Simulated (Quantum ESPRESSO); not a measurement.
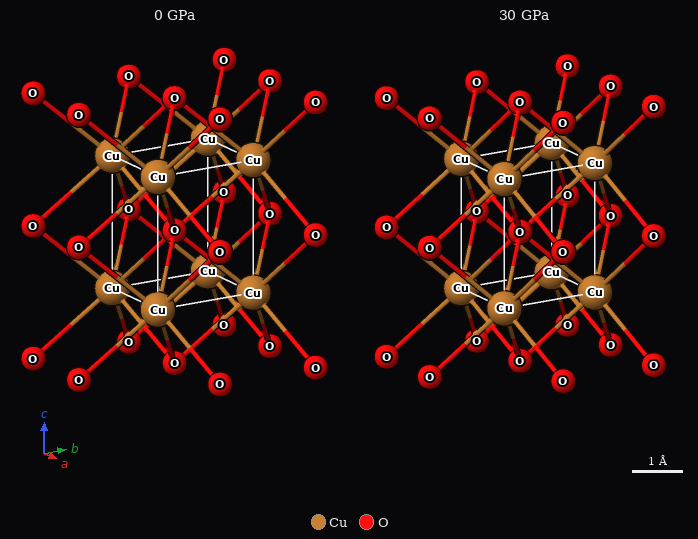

A crystal of CuO (a generated structure, set up in P-6m2), relaxed (cell and atoms) at several target pressures. The picture shows the first and the last member. A ball-and-stick model of the cell of the calculation, seen slightly off an axis.

Computed with Quantum ESPRESSO 7.5: PBE, SSSP 1.3 efficiency PBE. Set-up: plane-wave cutoff 857.2 eV; k-point mesh 11 × 11 × 10; occupations fermi-dirac; smearing width 0.05 eV; no spin polarisation.

```tsv
pressure (GPa)	volume (Å³/atom)	a (Å)	c (Å)
0	9.672	2.883	2.687
2	9.558	2.869	2.681
5	9.400	2.850	2.672
10	?	?	?
20	8.773	2.771	2.638
30	8.456	2.730	2.621
```

One row is withheld. What does the calculation give there?

Answer. Murnaghan's form V = V₀(1 + B′P/B₀)^(−1/B′), with V₀ = 9.672 Å³ from the row at zero pressure, fits the other rows with B₀ = 165 GPa and B′ = 4.31 (largest miss 0.001 Å³). At 10 GPa it gives 9.672 × (1 + 4.31 × 10/165)^(−1/4.31) = 9.165 Å³ per atom. The calculation gives 9.164 Å³/atom (a = 2.821 Å, c = 2.659 Å). The estimate is 0.001 Å³/atom too high. From the first member to the last: Cu–O 2.139 → 2.050 Å, Cu–Cu 2.687 → 2.621 Å.

The whole series:

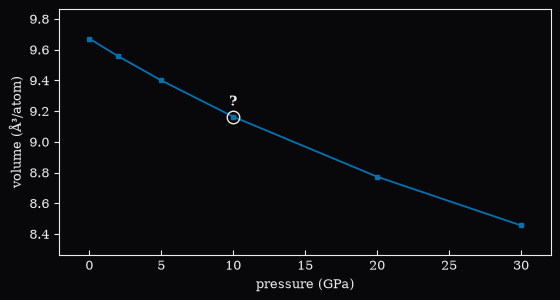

Limits of the set-up: an element that often carries a moment was run without spin polarisation.

Time and hardware: 6 timed runs behind this (PBE cell relaxation; inputs of 2 atoms) took 90 s to 1.7 min of wall time each (median 1.7 min), on one thread of Intel Xeon 6975P-C (Granite Rapids). Launch command: `OMP_NUM_THREADS=1 pw.x -in pw.in > pw.out`. The hosts were shared with other jobs.
